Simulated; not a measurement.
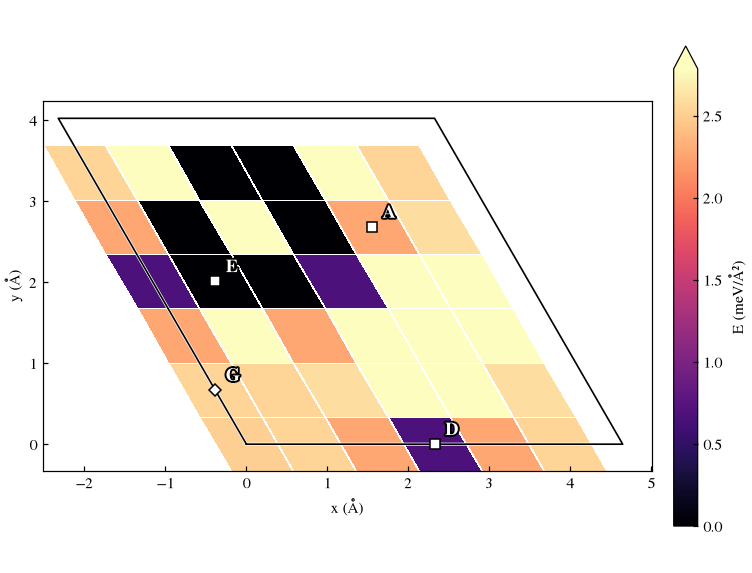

A bilayer of two InSb sheets of the honeycomb type, the upper one turned by 180 degrees about the normal (4 atoms in the cell). The upper layer of a bilayer is slid over the lower one; relaxed at each slide: the heights of all atoms; the origin of the map has Sb4 above In1. Places are given modulo a cell vector. The map is drawn in real space over the plane of the slide. The scan uses a 6 × 6 grid; 10 points were computed and 26 follow by symmetry. Energies: meV/Å², counted from the lowest grid point. The relaxed layer distance jumps between some neighbouring points. These are results of DFT PBE+D3(BJ), scalar-relativistic, plane waves, PAW, not measurements. Settings: cutoff 420 eV, k-mesh 6×6×1, gaussian smearing 0.05 eV, no spin polarisation.

Drawn: one coloured cell a grid point, the outline of one cell of the plane, one colour for all values above the top of the scale, lettered points.

Question: Is A the lowest point of the computed grid?

Answer: No. A lies 2.26 meV/Å² above the lowest grid point, which is at (1/6, 3/6) of the cell vectors.

Question: Rank the lettered points by energy, lowest first.

Answer: E (0.00 meV/Å²), D (0.67 meV/Å²), A (2.26 meV/Å²), G (2.54 meV/Å²).

PAW datasets: the set soft_1.

Cost: the run behind this (4 atoms in its input) took 16 min of wall time on one thread of Arm Neoverse V1. The command was `dft run input.yaml --threads 1 --pin off --max-ram 3072MiB --backend cpu --events-out ev --progress --plain --runs-dir out`. The host was shared, and the program was a development build.
